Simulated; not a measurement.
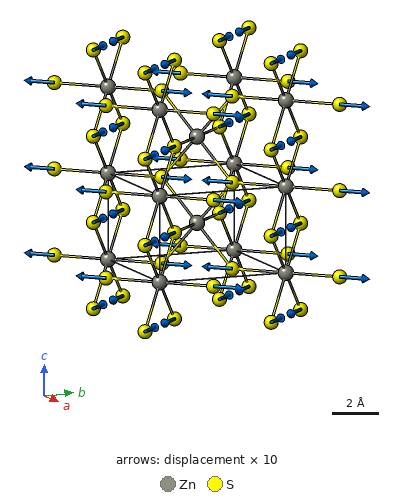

A relaxation of a crystal of ZnS₂ (a generated structure, set up in P4_2/mnm) (coarse preliminary run). The starting structure is drawn; blue arrows show the displacements (the part carried along by the change of the cell is left out), magnified 10 times.

The picture is a ball-and-stick view of the cell of the calculation, repeated 1 × 1 × 2 with one cell outlined, seen slightly off an axis.

Computed with an electronic-structure code, DFT PBE, scalar-relativistic, plane waves, PAW.

The input:
```yaml
crystal:
  lattice:
    - [5.94992596, 0.0, 0.0]
    - [0.0, 5.94992596, 0.0]
    - [0.0, 0.0, 3.82776265]
  atoms:
    - { symbol: Zn, position: [0.0, 0.0, 0.0] }
    - { symbol: Zn, position: [0.5, 0.5, 0.5] }
    - { symbol: S, position: [0.80228097, 0.19771903, 0.5] }
    - { symbol: S, position: [0.69771903, 0.69771903, 0.0] }
    - { symbol: S, position: [0.30228097, 0.30228097, 0.0] }
    - { symbol: S, position: [0.19771903, 0.80228097, 0.5] }
basis:
  ecutwfc: 420
kpoints:
  mp_grid: { grid: [4, 4, 4] }
hamiltonian:
  xc: pbe
scf:
  occupations: { method: gaussian, width: 0.1 }
  lower_state_search: "off"
output:
  forces: true
  stress: true
  eigenvalues: true
relax:
  adjacent_minimum: "off"
  f_tol: 0.04
  max_steps: 70
  cell: { stress_tol: 0.4 }
```

Launched with:
```bash
dft run input.yaml --threads 1 --pin off --max-ram 2560MiB --backend cpu --events-out ev --progress --plain --runs-dir out
```

Describe the change and its energy.

Answer. Over 6 accepted moves (8 points after the start) the energy falls by 97.0 meV per atom. The largest force component goes from 0.34 to 0.01 eV/Å. The pressure goes from −6.56 to −0.08 GPa. The line search rejected the trial step at point 5 of the run, counted from 0. The SCF was repeated once at an unchanged geometry on a basis and grid sized afresh for the cell, which shifted the energy by 0.4 meV per atom at most. The largest moves relative to the cell, 0.15 Å, are those of S3, S4, S5 and S6. S4 goes along [−1 −1 0]. Zn stays in place. Cell: a = b 5.950 → 5.926 Å (−0.4 %), c 3.828 → 3.528 Å (−7.8 %). Volume −8.6 %. Some distances before and after: Zn1–S3 2.536 → 2.323 Å, Zn1–S4 2.544 → 2.678 Å. The space group stays P4_2/mnm (No. 136). Cost: 47 s on 1 thread of Arm Neoverse V1 (shared host), peak memory 0.39 GiB.

Limits of the set-up: the k-point mesh may be coarse for a cell with partly filled bands.
